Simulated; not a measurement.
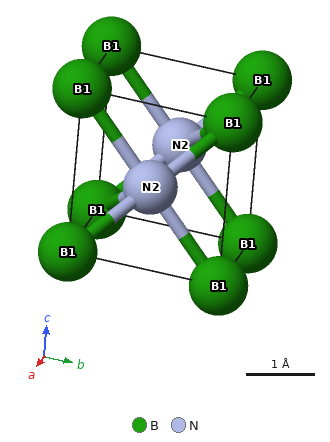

The structure as given in the input (ball-and-stick view of the reduced cell, seen slightly off an axis; atoms are numbered from 1 in the order of the input).

# What a change does: band-structure calculation on BN

System: BN (2 atoms in the cell).
Method of run A: DFT, r2SCAN, plane waves, PAW, no spin polarisation.

The structure was built on a prototype by a generator. The geometry comes from this level: r2SCAN (a point of a series of strains). Text and figures count atoms from 1; the logs count them from 0 in places.

**The input, run A**
```yaml
crystal:
  lattice:
    - [0.0, 1.7786474625, 1.745825935]
    - [1.7786474625, 0.0, 1.745825935]
    - [1.7786474625, 1.7786474625, 0.0]
  atoms:
    - { symbol: B, position: [0.0, 0.0, 0.0] }
    - { symbol: "N", position: [0.5, 0.5, 0.5] }
kpoints:
  mp_grid: { grid: [12, 12, 12] }
  band_path:
    path:
      - [0.0, 0.0, 0.0]
      - [0.5, 0.0, 0.5]
      - [0.625, 0.25, 0.625]
      - [0.375, 0.375, 0.75]
      - [0.5, 0.5, 0.5]
      - [0.5, 0.25, 0.75]
      - [0.0, 0.1666666667, -0.1666666667]
    npoints: 1
hamiltonian:
  xc: r2scan
scf:
  occupations: { method: fixed }
  n_extra_bands: 4
output:
  forces: true
  stress: true
  eigenvalues: true
```

Hardware: 4 threads of an Arm (aarch64) CPU, shared host.

**Output, shortened to warnings, some set-up lines, iterations and results (run A)**
```
Basis set: ecut = 500 eV, 283 PW (Γ), exchange–correlation on 80×80×80 points (64 copies of the dense FFT grid, shifted against one another)
Symmetry: 16 space group operations
k-points: 163 of 1728
Initial density: superposition of atomic densities (neutral atoms: chi_scale 0, normalization atom), corrected by the library's trained network
[...]
SCF iter   1: F=—  HF=-540.125804 eV  |F-HF|=—  |Δ(HF+E_count)|=         —  Δρ=2.41e-2  dr2=5.91e-2  dr2_τ=2.27e-1  ethr=1.77e-3  ⟨swp⟩=4.0  Hψ=7592  notcnv=0  defer=306
SCF iter   2: F=—  HF=-540.232563 eV  |F-HF|=—  |Δ(HF+E_count)|=   1.07e-1  Δρ=8.44e-3  dr2=2.47e-3  dr2_τ=1.95e-3  ethr=7.39e-4  ⟨swp⟩=2.3  Hψ=3541  notcnv=0  defer=317
SCF iter   3: F=—  HF=-540.233005 eV  |F-HF|=—  |Δ(HF+E_count)|=   4.42e-4  Δρ=3.82e-3  dr2=6.50e-4  dr2_τ=5.70e-5  ethr=3.08e-5  ⟨swp⟩=2.8  Hψ=2084  notcnv=0  defer=325
SCF iter   4: F=—  HF=-540.233041 eV  |F-HF|=—  |Δ(HF+E_count)|=   3.66e-5  Δρ=1.48e-3  dr2=7.98e-5  dr2_τ=7.94e-6  ethr=8.12e-6  ⟨swp⟩=2.0  Hψ=1635  notcnv=0  defer=325
SCF iter   5: F=—  HF=-540.233039 eV  |F-HF|=—  |Δ(HF+E_count)|=   1.95e-6  Δρ=3.74e-4  dr2=5.40e-6  dr2_τ=5.50e-7  ethr=9.98e-7  ⟨swp⟩=1.2  Hψ=1357  notcnv=0  defer=105
SCF iter   6: F=—  HF=-540.233039 eV  |F-HF|=—  |Δ(HF+E_count)|=   3.76e-7  Δρ=5.51e-5  dr2=1.64e-7  dr2_τ=1.28e-8  ethr=6.75e-8  ⟨swp⟩=2.2  Hψ=1955  notcnv=0  defer=239
SCF iter   7: F=-540.233039 eV  HF=-540.233039 eV  |F-HF|=1.60e-10  |Δ(HF+E_count)|=   1.58e-8  Δρ=6.70e-6  dr2=1.97e-9  dr2_τ=7.90e-11  ethr=1.25e-9  ⟨swp⟩=6.0  Hψ=6883  …
SCF 1 converged in 7 iterations: F = -540.233039 eV  dr2 = 1.97e-9
NSCF: frozen V_eff on 7 k-points
SCF converged after 7 iterations
Free energy (F): -540.233039 eV
Harris-Foulkes:  -540.233039 eV  (|F-HF|=1.60e-10)
Internal energy: -540.233039 eV  (E = F + TS)
E sigma→0 (E₀):  -540.233039 eV
Fermi energy:    13.884891 eV
--- Per-component energies (eV) ---
  E_band       = 39.237631
  E_kinetic    = 181.500092
  E_local      = -130.163535  (includes V_loc(G=0)·N_el)
  E_nonlocal   = 54.888674
  E_hartree    = 37.317312
  E_xc         = -91.125029
  E_vxc        = -126.563502  (∫ρ·V_xc dr)
  E_paw        = -208.593507  (= ΣΔE_a)
  E_vpaw       = -22.187116  (= ΣTr[D̂ρ^β])
  E_aug_tail   = 0.000021  (compensation charges beyond the density's cutoff)
  E_vtau       = 7.128598  (kinetic-family band-sum trace: ∫τ·v_τ [+ j·A + Jᵃ·Aᵃ] dr)
  E_ewald      = -384.009060
  E_core_change = -0.048007  (= ΣΔE_core)
  E_smearing   = -0.000000  (= −TS)
  E_closure    = 0.000000  (closes the sum)
  Σ components = -540.233039   (vs F -540.233039, Δ=0.00e0)
--- Forces (eV/Å), atoms counted from 1 ---
  atom   1  B     -0.00000000     0.00000000    -0.00000000
  atom   2  N      0.00000000    -0.00000000     0.00000000
  max |Σ_I F_I| component: 5.92e-30 eV/Å
--- Stress (GPa, compression-positive) ---
      -14.412887       0.000000       0.000000
        0.000000     -14.412887       0.000000
        0.000000       0.000000     -11.796639
  P = ⅓ Tr σ = -13.5408 GPa (-135.408 kbar)
```

For run B the input was changed thus:
```diff
-  xc: r2scan
+  xc: pbe
-  occupations: { method: fixed }
+  occupations: { method: fermi_dirac, width: 0.02 }
```

What does this change do to the results?

The total energies belong to different methods, so their difference says nothing on which is more stable or more accurate. The gap on the mesh goes from 0.77 to 0.65 eV. The pressure goes from −13.54 to −9.57 GPa. The functional changes from r2SCAN to PBE. The SCF takes 6 iterations against 7. The default cutoff goes from 500 to 420 eV with the change. The plane waves at Γ go from 283 to 197.

**Output, shortened to warnings, some set-up lines, iterations and results (run B)**
```
Basis set: ecut = 420 eV, 197 PW (Γ), exchange–correlation on 36×36×36 points (8 copies of the dense FFT grid, shifted against one another)
Symmetry: 16 space group operations
k-points: 163 of 1728
Initial density: superposition of atomic densities (neutral atoms: chi_scale 0, normalization atom), corrected by the library's trained network
[...]
SCF iter   1: F=—  HF=-538.763237 eV  |F-HF|=—  |Δ(HF+E_count)|=         —  Δρ=1.19e-2  dr2=1.30e-2  ethr=1.77e-3  ⟨swp⟩=4.8  Hψ=8413  notcnv=0
SCF iter   2: F=—  HF=-538.760709 eV  |F-HF|=—  |Δ(HF+E_count)|=   2.53e-3  Δρ=4.46e-3  dr2=1.84e-3  ethr=1.62e-4  ⟨swp⟩=2.0  Hψ=3068  notcnv=0
SCF iter   3: F=—  HF=-538.760453 eV  |F-HF|=—  |Δ(HF+E_count)|=   2.56e-4  Δρ=4.85e-4  dr2=1.17e-5  ethr=2.30e-5  ⟨swp⟩=2.8  Hψ=2383  notcnv=0
SCF iter   4: F=—  HF=-538.760462 eV  |F-HF|=—  |Δ(HF+E_count)|=   9.03e-6  Δρ=5.26e-5  dr2=2.33e-7  ethr=1.47e-7  ⟨swp⟩=2.5  Hψ=1928  notcnv=0
SCF iter   5: F=-538.760462 eV  HF=-538.760462 eV  |F-HF|=9.38e-10  |Δ(HF+E_count)|=   4.41e-8  Δρ=7.47e-6  dr2=3.93e-9  ethr=2.91e-9  ⟨swp⟩=1.3  Hψ=1393  notcnv=0
SCF iter   6: F=-538.760462 eV  HF=-538.760462 eV  |F-HF|=1.48e-12  |Δ(HF+E_count)|=  4.03e-10  Δρ=3.33e-7  dr2=5.05e-12  ethr=4.91e-11  ⟨swp⟩=1.6  Hψ=3921  notcnv=0
SCF 1 converged in 6 iterations: F = -538.760462 eV  dr2 = 5.05e-12
NSCF: frozen V_eff on 7 k-points
SCF converged after 6 iterations
Free energy (F): -538.760462 eV
Harris-Foulkes:  -538.760462 eV  (|F-HF|=1.48e-12)
Internal energy: -538.760462 eV  (E = F + TS)
E sigma→0 (E₀):  -538.760462 eV
Fermi energy:    14.320210 eV
--- Per-component energies (eV) ---
  E_band       = 43.243146
  E_kinetic    = 181.253048
  E_local      = -130.238527  (includes V_loc(G=0)·N_el)
  E_nonlocal   = 55.733928
  E_hartree    = 36.624940
  E_xc         = -92.491706
  E_vxc        = -115.154933  (∫ρ·V_xc dr)
  E_paw        = -205.633179  (= ΣΔE_a)
  E_vpaw       = -21.600331  (= ΣTr[D̂ρ^β])
  E_aug_tail   = 0.000094  (compensation charges beyond the density's cutoff)
  E_ewald      = -384.009060
  E_smearing   = -0.000000  (= −TS)
  E_closure    = 0.000000  (closes the sum)
  Σ components = -538.760462   (vs F -538.760462, Δ=0.00e0)
--- Forces (eV/Å), atoms counted from 1 ---
  atom   1  B     -0.00000000    -0.00000000     0.00000000
  atom   2  N      0.00000000     0.00000000     0.00000000
  max |Σ_I F_I| component: 5.92e-30 eV/Å
--- Stress (GPa, compression-positive) ---
      -10.588551       0.000000       0.000000
        0.000000     -10.588551      -0.000000
        0.000000       0.000000      -7.531571
  P = ⅓ Tr σ = -9.5696 GPa (-95.696 kbar)
```

**The two runs side by side**

```csv
quantity,run A,run B
outcome,converged,converged
free energy per atom (eV),−270.1165,−269.3802
gap on the mesh (eV),0.77,0.65
pressure (GPa),−13.54,−9.57
largest force (eV/Å),0.000,0.000
SCF iterations,7,6
irreducible k-points,163,163
plane waves at Γ,283,197
wall time (shared host),1.6 s,0.86 s
```

For run A: The cell is under a tension of 13.5 GPa at this level, so it is not at its volume of zero pressure. For run B: The cell is under a tension of 9.6 GPa at this level, so it is not at its volume of zero pressure.
